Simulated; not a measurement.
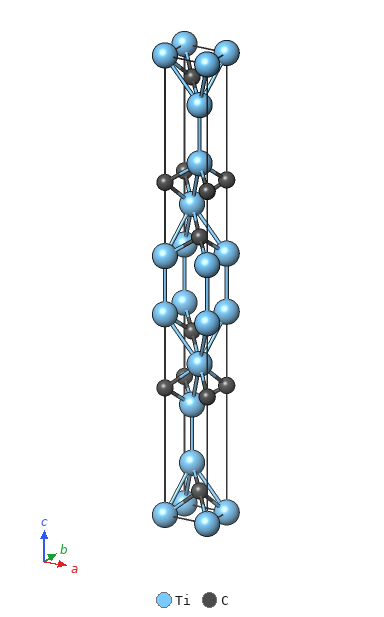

The image is a ball-and-stick drawing of a crystal, viewed slightly off an axis. Lines trace the edges of the conventional unit cell. Cell: a = 3.07 Å, b = 3.07 Å, c = 22.79 Å, α = 90.00°, β = 90.00°, γ = 120.00°.

It goes back to a structure type filled with these elements by a generator (whether the compound takes this form wasn't checked). Earlier steps of the study may have refined or changed the cell and positions. It was run through an electronic-structure code as a DFT input.

Characterise what is shown.

The material is Ti3C2. The lattice is rhombohedral (trigonal R) and the space group R-3m (No. 166). One cell contains 9 Ti, 6 C, 15 atoms in all. Neighbours within bonding distance: Ti 7 to 12 (mean 8.7) and C 6. Some metal-metal contacts may not be counted.

Calculation details: DFT PBE, scalar-relativistic, plane waves, PAW; E_cut = 420 eV, k-points about 0.20 Å⁻¹ apart, Gaussian smearing of 0.1 eV, no spin polarisation.

Metal or not?

No gap: in this calculation bands cross the Fermi level.

State the Bader charges by element.

Ti +1.09 to +1.64 e; C -1.91 e.

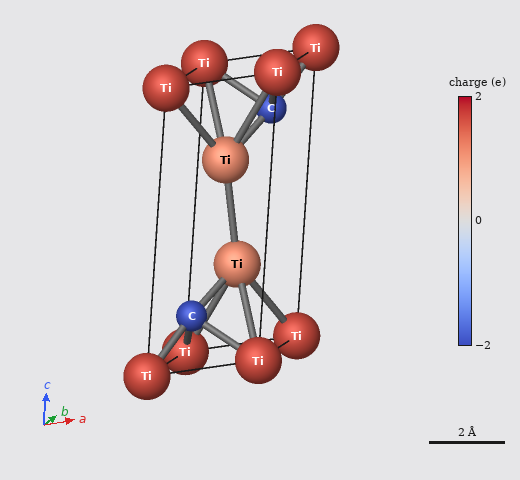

The atoms coloured by those charges. The run's cell of 5 atoms is drawn in a reduced setting, so axes and origin can differ from the first picture.

Can this geometry be taken as optimised?

Yes. All forces vanish to within 0.01 eV/Å. The pressure is 0.0 GPa, close to zero.

Timing: the PBE single point behind this (5 atoms in its input) took 1.9 min of wall time on one thread of Intel Xeon Platinum 8259CL (Skylake/Cascade Lake), with a peak memory of 0.75 GiB. Launch command: `dft run input.yaml --threads 1 --pin off --max-ram 2560MiB --backend cpu --events-out ev --progress --plain --runs-dir out`. The host was shared, so the time is rough. The program was a development build.
